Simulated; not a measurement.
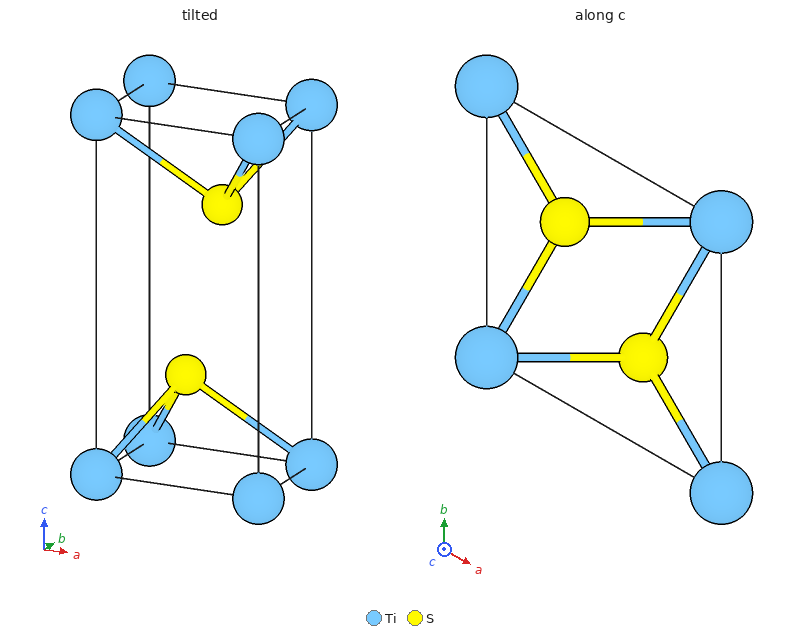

Ball-and-stick drawing of the structure, looking slightly off an axis and along the c axis. The frame is the conventional unit cell; atoms at its boundary are shown with their periodic copies.

TiS2, cadmium iodide (CdI₂, 1T) type, space group P-3m1 (No. 164), a = 3.534 Å, b = 3.534 Å, c = 5.739 Å, α = 90.00°, β = 90.00°, γ = 120.00°. It derives from a structure type filled with these elements by a generator (whether the compound takes this form wasn't checked). The cell was then strained or its atoms displaced on purpose. A calculation with the program used it as input.

This one geometry was computed with an electronic-structure code (DFT, plane waves, PAW) at three levels of theory: PBE, HSE06 and r2SCAN.

Q: Which level gives the highest pressure at this volume, and what does that say about its equilibrium volume?

A: Highest: PBE (-2.3 GPa), which points to the largest equilibrium volume. Lowest, with the smallest volume: HSE06 (-4.1 GPa). Levels within 0.5 GPa of each other can't be told apart.

Q: How does the band gap change with the level of theory?

A: PBE: a gap of 0.14 eV, indirect; r2SCAN: a gap of 0.35 eV, indirect; HSE06: a gap of 0.91 eV, indirect.

Q: Collect the results in a table.

A:
| level | cutoff (eV) | k-mesh of the run's cell | gap (eV) | pressure (GPa) |
| --- | --- | --- | --- | --- |
| PBE | 420 | 12×12×4 | 0.14 | -2.3 |
| HSE06 | 420 | 6×6×4 | 0.91 | -4.1 |
| r2SCAN | 500 | 12×12×4 | 0.35 | -3.2 |

Gaps are taken on the k-mesh, the band path or extra points of each run.

Wall time of the runs with 3 atoms in the input: PBE single point, 3.1 s; r2SCAN single point, 6.4 s; HSE06 single point, 1.7 min. They ran on 4 threads (processor not recorded). Launch command: `dft run input.yaml --threads 4 --pin off --max-ram 3686MiB --backend cpu --events-out ev --progress --plain --runs-dir out`. The times give a sense of scale, and aren't a controlled comparison. The program was a development build.
